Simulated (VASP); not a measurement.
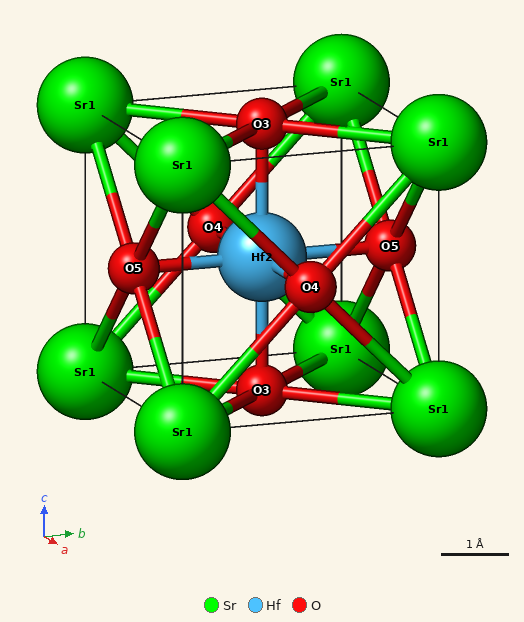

Figure 1. The structure as given in the input (ball-and-stick view of the cell of the calculation, seen slightly off an axis; atoms are numbered from 1 in the order of the input).

# Run report: SrHfO3, geometry relaxation (part 1 of 4)

SrHfO3 (5 atoms in the cell), computed with Kohn-Sham DFT of a periodic cell, PBEsol, VASP PAW PBE potentials, recommended, no spin polarisation (VASP 6.6.1).

The structure was built on a prototype by a generator; it need not be a known phase.

OSZICAR
```
N       E                     dE             d eps       ncg     rms          rms(c)
DAV:   1     0.131772101143E+03    0.13177E+03   -0.13746E+04  1673   0.871E+02
DAV:   2    -0.433537996829E+02   -0.17513E+03   -0.16975E+03  2022   0.254E+02
DAV:   3    -0.494057955967E+02   -0.60520E+01   -0.60435E+01  2199   0.498E+01
DAV:   4    -0.495430959118E+02   -0.13730E+00   -0.13726E+00  2463   0.596E+00
DAV:   5    -0.495441322833E+02   -0.10364E-02   -0.10363E-02  2103   0.522E-01    0.768E+01
DAV:   6    -0.466022811003E+02    0.29419E+01   -0.95514E+00  1974   0.168E+01    0.556E+01
DAV:   7    -0.461134242741E+02    0.48886E+00   -0.15895E+00  2122   0.908E+00    0.760E+00
DAV:   8    -0.461102943962E+02    0.31299E-02   -0.70991E-02  2361   0.159E+00    0.224E+00
DAV:   9    -0.461053858967E+02    0.49085E-02   -0.24234E-02  2074   0.106E+00    0.872E-01
DAV:  10    -0.461051803515E+02    0.20555E-03   -0.18917E-03  2050   0.280E-01    0.252E-01
DAV:  11    -0.461052002982E+02   -0.19947E-04   -0.17485E-04  2661   0.885E-02    0.102E-01
DAV:  12    -0.461051992341E+02    0.10641E-05   -0.11545E-05  2015   0.216E-02    0.495E-02
DAV:  13    -0.461052008093E+02   -0.15752E-05   -0.22000E-06  2083   0.990E-03    0.909E-03
DAV:  14    -0.461052007157E+02    0.93544E-07   -0.18816E-07  1792   0.252E-03
   1 F= -.46105201E+02 E0= -.46105201E+02  d E =-.461052E+02
       N       E                     dE             d eps       ncg     rms          rms(c)
DAV:   1    -0.153470523493E+03   -0.10737E+03   -0.12780E+04  1610   0.125E+03    0.111E+03
DAV:   2     0.763700758910E+02    0.22984E+03   -0.56854E+02  1869   0.255E+02    0.489E+02
DAV:   3     0.164199061473E+03    0.87829E+02   -0.17520E+02  1928   0.118E+02    0.402E+02
DAV:   4     0.163506733661E+03   -0.69233E+00   -0.63912E+00  2020   0.202E+01    0.375E+02
DAV:   5     0.156265040167E+03   -0.72417E+01   -0.18894E+01  2009   0.420E+01    0.185E+02
DAV:   6     0.166392260523E+03    0.10127E+02   -0.27822E+01  2496   0.396E+01    0.145E+02
DAV:   7     0.166202525556E+03   -0.18973E+00   -0.25690E+00  2315   0.126E+01    0.125E+02
DAV:   8     0.165687007933E+03   -0.51552E+00   -0.67585E-01  2147   0.692E+00    0.159E+02
DAV:   9     0.166303718079E+03    0.61671E+00   -0.26133E+00  1964   0.148E+01    0.602E+01
DAV:  10     0.166274959007E+03   -0.28759E-01   -0.98639E-02  2045   0.271E+00    0.425E+01
DAV:  11     0.166286160652E+03    0.11202E-01   -0.82190E-02  2015   0.251E+00    0.200E+01
DAV:  12     0.166280061415E+03   -0.60992E-02   -0.21578E-02  1963   0.124E+00    0.128E+01
DAV:  13     0.166281226227E+03    0.11648E-02   -0.15966E-03  1964   0.319E-01    0.957E+00
DAV:  14     0.166283356322E+03    0.21301E-02   -0.57625E-03  2271   0.721E-01    0.475E+00
DAV:  15     0.166283501602E+03    0.14528E-03   -0.56679E-04  2158   0.210E-01    0.280E+00
DAV:  16     0.166283546954E+03    0.45352E-04   -0.13412E-04  2118   0.106E-01    0.741E-01
DAV:  17     0.166283549122E+03    0.21677E-05   -0.22366E-05  2243   0.388E-02    0.424E-01
DAV:  18     0.166283548112E+03   -0.10098E-05   -0.57000E-06  1939   0.236E-02    0.271E-01
DAV:  19     0.166283548275E+03    0.16345E-06   -0.73578E-07  1875   0.849E-03    0.831E-02
DAV:  20     0.166283548533E+03    0.25798E-06   -0.19714E-07  1292   0.395E-03    0.285E-02
DAV:  21     0.166283548604E+03    0.70781E-07   -0.57276E-08   945   0.210E-03
   2 F= 0.16628355E+03 E0= 0.16628391E+03  d E =0.212389E+03
       N       E                     dE             d eps       ncg     rms          rms(c)
DAV:   1    -0.208806565469E+03   -0.37509E+03   -0.53951E+03  1691   0.482E+02    0.857E+02
DAV:   2    -0.132503808636E+03    0.76303E+02   -0.82404E+02  3023   0.132E+02    0.626E+02
DAV:   3    -0.565074240170E+02    0.75996E+02   -0.24208E+02  2089   0.714E+01    0.476E+02
DAV:   4    -0.564235420528E+02    0.83882E-01   -0.57712E+01  1824   0.459E+01    0.339E+02
DAV:   5    -0.528643282603E+02    0.35592E+01   -0.18029E+01  2476   0.277E+01    0.141E+02
DAV:   6    -0.512661670632E+02    0.15982E+01   -0.10334E+01  2489   0.145E+01    0.302E+01
DAV:   7    -0.495281657866E+02    0.17380E+01   -0.17796E+00  2646   0.790E+00    0.161E+01
DAV:   8    -0.497353806841E+02   -0.20721E+00   -0.49574E-01  2043   0.537E+00    0.793E+00
DAV:   9    -0.497821957975E+02   -0.46815E-01   -0.49335E-02  1977   0.155E+00    0.659E+00
DAV:  10    -0.498579951872E+02   -0.75799E-01   -0.10563E-01  2816   0.106E+00    0.324E+00
DAV:  11    -0.498955226314E+02   -0.37527E-01   -0.92125E-02  2815   0.780E-01    0.118E+00
DAV:  12    -0.498967466861E+02   -0.12241E-02   -0.76189E-03  2005   0.196E-01    0.106E+00
DAV:  13    -0.499121732989E+02   -0.15427E-01   -0.10445E-01  2074   0.328E-01    0.783E-01
DAV:  14    -0.499096076064E+02    0.25657E-02   -0.52793E-03  2844   0.291E-01    0.125E-01
DAV:  15    -0.499095955175E+02    0.12089E-04   -0.59440E-04  2641   0.124E-01    0.110E-01
DAV:  16    -0.499095909060E+02    0.46116E-05   -0.29230E-05  2024   0.339E-02    0.909E-02
DAV:  17    -0.499095780884E+02    0.12818E-04   -0.10312E-05  2647   0.174E-02    0.450E-02
DAV:  18    -0.499095745920E+02    0.34963E-05   -0.62603E-06  2778   0.113E-02    0.576E-03
DAV:  19    -0.499095745582E+02    0.33811E-07   -0.52088E-07  1908   0.465E-03
   3 F= -.49909575E+02 E0= -.49909544E+02  d E =-.380437E+01
       N       E                     dE             d eps       ncg     rms          rms(c)
DAV:   1    -0.508856747075E+02   -0.97610E+00   -0.85568E+00  1711   0.219E+01    0.127E+01
DAV:   2    -0.506426820241E+02    0.24299E+00   -0.86033E-01  2067   0.594E+00    0.405E+00
DAV:   3    -0.505854943309E+02    0.57188E-01   -0.99213E-02  2056   0.226E+00    0.233E+00
DAV:   4    -0.505822850324E+02    0.32093E-02   -0.28996E-02  2615   0.101E+00    0.189E+00
DAV:   5    -0.505842975378E+02   -0.20125E-02   -0.48683E-03  2289   0.413E-01    0.177E-01
DAV:   6    -0.505840320901E+02    0.26545E-03   -0.28166E-03  2349   0.335E-01    0.860E-02
DAV:   7    -0.505840333763E+02   -0.12861E-05   -0.21123E-04  2700   0.862E-02    0.425E-02
DAV:   8    -0.505986700544E+02   -0.14637E-01   -0.49006E-02  2111   0.336E-02    0.889E-02
DAV:   9    -0.505991375523E+02   -0.46750E-03   -0.46698E-03  2123   0.127E-02    0.101E-01
DAV:  10    -0.505991401418E+02   -0.25895E-05   -0.38531E-05  1965   0.618E-03    0.101E-01
DAV:  11    -0.505991355500E+02    0.45918E-05   -0.21997E-05  1785   0.313E-02    0.733E-02
DAV:  12    -0.505991359214E+02   -0.37135E-06   -0.47465E-06  2234   0.134E-02    0.547E-02
DAV:  13    -0.505991352918E+02    0.62961E-06   -0.55069E-07  1731   0.621E-03    0.377E-02
DAV:  14    -0.505991352710E+02    0.20738E-07   -0.70131E-07  1870   0.623E-03
   4 F= -.50599135E+02 E0= -.50599135E+02  d E =-.449393E+01
       N       E                     dE             d eps       ncg     rms          rms(c)
DAV:   1    -0.516417572019E+02   -0.10426E+01   -0.19246E+01  1713   0.335E+01    0.208E+01
DAV:   2    -0.510963238306E+02    0.54543E+00   -0.18825E+00  2045   0.898E+00    0.707E+00
DAV:   3    -0.509676008491E+02    0.12872E+00   -0.24716E-01  2063   0.358E+00    0.386E+00
DAV:   4    -0.509627354282E+02    0.48654E-02   -0.65409E-02  2586   0.152E+00    0.292E+00
DAV:   5    -0.509672712408E+02   -0.45358E-02   -0.11391E-02  2244   0.680E-01    0.376E-01
DAV:   6    -0.509665303654E+02    0.74088E-03   -0.59659E-03  2237   0.508E-01    0.113E-01
DAV:   7    -0.509665357447E+02   -0.53793E-05   -0.36932E-04  2569   0.116E-01    0.103E-01
DAV:   8    -0.509665431725E+02   -0.74279E-05   -0.26310E-05  2072   0.409E-02    0.549E-02
DAV:   9    -0.509665442746E+02   -0.11020E-05   -0.75855E-06  1883   0.181E-02    0.128E-02
DAV:  10    -0.509665444566E+02   -0.18208E-06   -0.10180E-06  1893   0.751E-03    0.132E-03
DAV:  11    -0.509665444594E+02   -0.27467E-08   -0.65273E-08  1015   0.184E-03
   5 F= -.50966544E+02 E0= -.50966544E+02  d E =-.486134E+01
       N       E                     dE             d eps       ncg     rms          rms(c)
DAV:   1    -0.509701099810E+02   -0.35655E-02   -0.10699E-01  1674   0.251E+00    0.165E+00
DAV:   2    -0.509671513141E+02    0.29587E-02   -0.10939E-02  2143   0.683E-01    0.574E-01
DAV:   3    -0.509663998104E+02    0.75150E-03   -0.12489E-03  1989   0.268E-01    0.327E-01
DAV:   4    -0.509663680905E+02    0.31720E-04   -0.36929E-04  2548   0.108E-01    0.249E-01
DAV:   5    -0.509663847509E+02   -0.16660E-04   -0.52302E-05  2301   0.437E-02    0.299E-02
DAV:   6    -0.509663804975E+02    0.42534E-05   -0.32143E-05  2313   0.358E-02    0.100E-02
DAV:   7    -0.509663808065E+02   -0.30904E-06   -0.25706E-06  2554   0.972E-03    0.378E-03
DAV:   8    -0.509663806375E+02    0.16908E-06   -0.14233E-07  1526   0.275E-03    0.887E-04
DAV:   9    -0.509663806641E+02   -0.26601E-07   -0.30620E-08   917   0.129E-03
   6 F= -.50966381E+02 E0= -.50966381E+02  d E =-.486118E+01
       N       E                     dE             d eps       ncg     rms          rms(c)
DAV:   1    -0.509664542500E+02   -0.73613E-04   -0.94447E-05  1710   0.745E-02    0.484E-02
DAV:   2    -0.509664515505E+02    0.26995E-05   -0.97259E-06  2150   0.203E-02    0.167E-02
DAV:   3    -0.509664508600E+02    0.69056E-06   -0.11079E-06  2010   0.795E-03    0.957E-03
DAV:   4    -0.509664509033E+02   -0.43387E-07   -0.32515E-07  2238   0.324E-03
   7 F= -.50966451E+02 E0= -.50966451E+02  d E =-.702393E-04
       N       E                     dE             d eps       ncg     rms          rms(c)
DAV:   1    -0.509666674837E+02   -0.21662E-03   -0.84633E-04  1658   0.223E-01    0.147E-01
DAV:   2    -0.509666438803E+02    0.23603E-04   -0.85104E-05  2091   0.606E-02    0.516E-02
DAV:   3    -0.509666377971E+02    0.60832E-05   -0.10167E-05  1982   0.241E-02    0.293E-02
DAV:   4    -0.509666378144E+02   -0.17357E-07   -0.29561E-06  2577   0.966E-03    0.223E-02
DAV:   5    -0.509666386494E+02   -0.83500E-06   -0.40868E-07  1884   0.395E-03    0.264E-03
DAV:   6    -0.509666388160E+02   -0.16657E-06   -0.25767E-07  1332   0.335E-03    0.110E-03
DAV:   7    -0.509666387877E+02    0.28280E-07   -0.27109E-08   805   0.106E-03
   8 F= -.50966639E+02 E0= -.50966639E+02  d E =-.258124E-03
       N       E                     dE             d eps       ncg     rms          rms(c)
DAV:   1    -0.509666402291E+02   -0.14131E-05   -0.53900E-08   805   0.184E-03    0.124E-03
DAV:   2    -0.509666402276E+02    0.14588E-08   -0.44766E-09   805   0.487E-04
   9 F= -.50966640E+02 E0= -.50966640E+02  d E =-.143988E-05
       N       E                     dE             d eps       ncg     rms          rms(c)
DAV:   1    -0.509666445124E+02   -0.42834E-05   -0.49682E-07  1610   0.545E-03    0.384E-03
DAV:   2    -0.509666444955E+02    0.16902E-07   -0.47147E-08   805   0.150E-03
  10 F= -.50966644E+02 E0= -.50966644E+02  d E =-.570783E-05
       N       E                     dE             d eps       ncg     rms          rms(c)
DAV:   1    -0.509666530332E+02   -0.85208E-05   -0.19409E-06  1657   0.107E-02    0.784E-03
DAV:   2    -0.509666529640E+02    0.69216E-07   -0.18605E-07   848   0.296E-03
  11 F= -.50966653E+02 E0= -.50966653E+02  d E =-.141763E-04
       N       E                     dE             d eps       ncg     rms          rms(c)
DAV:   1    -0.509666699103E+02   -0.16877E-04   -0.77151E-06  1638   0.214E-02    0.158E-02
DAV:   2    -0.509666696510E+02    0.25928E-06   -0.80698E-07  1862   0.593E-03    0.597E-03
DAV:   3    -0.509666695940E+02    0.56994E-07   -0.11440E-07  1028   0.269E-03
  12 F= -.50966670E+02 E0= -.50966670E+02  d E =-.308063E-04
       N       E                     dE             d eps       ncg     rms          rms(c)
DAV:   1    -0.509667029757E+02   -0.33325E-04   -0.33630E-05  1634   0.447E-02    0.314E-02
DAV:   2    -0.509667020058E+02    0.96992E-06   -0.34083E-06  1994   0.122E-02    0.114E-02
DAV:   3    -0.509667017909E+02    0.21495E-06   -0.42842E-07  1967   0.494E-03    0.628E-03
DAV:   4    -0.509667018435E+02   -0.52614E-07   -0.90530E-08   970   0.197E-03
  13 F= -.50966702E+02 E0= -.50966702E+02  d E =-.630558E-04
       N       E                     dE             d eps       ncg     rms          rms(c)
DAV:   1    -0.509667666298E+02   -0.64839E-04   -0.13879E-04  1634   0.907E-02    0.594E-02
DAV:   2    -0.509667627440E+02    0.38858E-05   -0.13818E-05  2014   0.246E-02    0.209E-02
DAV:   3    -0.509667617499E+02    0.99410E-06   -0.16283E-06  1975   0.975E-03    0.117E-02
DAV:   4    -0.509667618059E+02   -0.56003E-07   -0.47047E-07  2389   0.392E-03
  14 F= -.50966762E+02 E0= -.50966762E+02  d E =-.123018E-03
       N       E                     dE             d eps       ncg     rms          rms(c)
DAV:   1    -0.509668832615E+02   -0.12151E-03   -0.55624E-04  1658   0.181E-01    0.120E-01
DAV:   2    -0.509668677345E+02    0.15527E-04   -0.55348E-05  2135   0.490E-02    0.422E-02
DAV:   3    -0.509668636976E+02    0.40369E-05   -0.67981E-06  1968   0.197E-02    0.240E-02
DAV:   4    -0.509668637564E+02   -0.58822E-07   -0.19538E-06  2549   0.782E-03    0.183E-02
DAV:   5    -0.509668644131E+02   -0.65669E-06   -0.26376E-07  1622   0.323E-03    0.218E-03
DAV:   6    -0.509668645503E+02   -0.13718E-06   -0.18660E-07  1410   0.277E-03    0.108E-03
DAV:   7    -0.509668645287E+02    0.21539E-07   -0.16613E-08   805   0.821E-04
  15 F= -.50966865E+02 E0= -.50966865E+02  d E =-.225741E-03
       N       E                     dE             d eps       ncg     rms          rms(c)
DAV:   1    -0.509670745918E+02   -0.21004E-03   -0.22434E-03  1674   0.363E-01    0.238E-01
DAV:   2    -0.509670120258E+02    0.62566E-04   -0.22800E-04  2106   0.988E-02    0.830E-02
DAV:   3    -0.509669961786E+02    0.15847E-04   -0.26458E-05  1968   0.389E-02    0.470E-02
DAV:   4    -0.509669959406E+02    0.23802E-06   -0.77497E-06  2563   0.157E-02    0.357E-02
DAV:   5    -0.509669974615E+02   -0.15209E-05   -0.10859E-06  2251   0.635E-03    0.421E-03
DAV:   6    -0.509669977170E+02   -0.25551E-06   -0.67406E-07  2236   0.520E-03    0.143E-03
DAV:   7    -0.509669976780E+02    0.39005E-07   -0.45180E-08   881   0.142E-03
  16 F= -.50966998E+02 E0= -.50966998E+02  d E =-.358890E-03
       N       E                     dE             d eps       ncg     rms          rms(c)
DAV:   1    -0.509672875753E+02   -0.28986E-03   -0.89856E-03  1674   0.727E-01    0.478E-01
DAV:   2    -0.509670377538E+02    0.24982E-03   -0.91316E-04  2135   0.198E-01    0.167E-01
DAV:   3    -0.509669744550E+02    0.63299E-04   -0.10630E-04  1975   0.779E-02    0.943E-02
DAV:   4    -0.509669728229E+02    0.16321E-05   -0.31087E-05  2556   0.315E-02    0.715E-02
DAV:   5    -0.509669768666E+02   -0.40437E-05   -0.43378E-06  2265   0.127E-02    0.836E-03
DAV:   6    -0.509669772836E+02   -0.41701E-06   -0.26807E-06  2314   0.104E-02    0.285E-03
DAV:   7    -0.509669772084E+02    0.75232E-07   -0.19685E-07  1310   0.280E-03
  17 F= -.50966977E+02 E0= -.50966977E+02  d E =-.338421E-03
       N       E                     dE             d eps       ncg     rms          rms(c)
DAV:   1    -0.509671331738E+02   -0.15589E-03   -0.27726E-03  1666   0.405E-01    0.266E-01
DAV:   2    -0.509670572402E+02    0.75934E-04   -0.28419E-04  2141   0.110E-01    0.925E-02
DAV:   3    -0.509670379157E+02    0.19324E-04   -0.32152E-05  1975   0.431E-02    0.523E-02
DAV:   4    -0.509670367644E+02    0.11514E-05   -0.96784E-06  2548   0.176E-02    0.397E-02
DAV:   5    -0.509670362446E+02    0.51981E-06   -0.13412E-06  2287   0.706E-03    0.472E-03
DAV:   6    -0.509670358568E+02    0.38781E-06   -0.81883E-07  2271   0.573E-03    0.156E-03
DAV:   7    -0.509670358981E+02   -0.41357E-07   -0.58327E-08   954   0.155E-03
  18 F= -.50967036E+02 E0= -.50967036E+02  d E =-.397110E-03
```

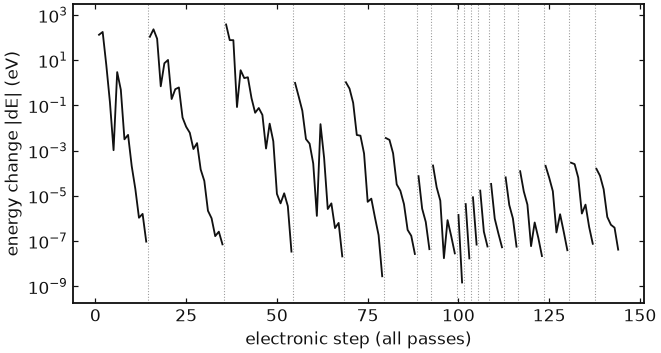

Figure 2. Convergence of the self-consistent field: energy change |dE| against the electronic step. Each stretch between dotted lines is the SCF of one geometry step of a relaxation. The 18 ionic steps take 2 to 21 electronic steps each. The density is held fixed in the first few steps, and dE rises again when its update begins.

Timing: the PBEsol cell relaxation behind this (5 atoms in its input) took 2 min on 2 MPI ranks of Intel Xeon Platinum 8488C (Sapphire Rapids). Command: `mpirun -np 2 vasp_std > vasp.out`. The host was shared with other jobs.
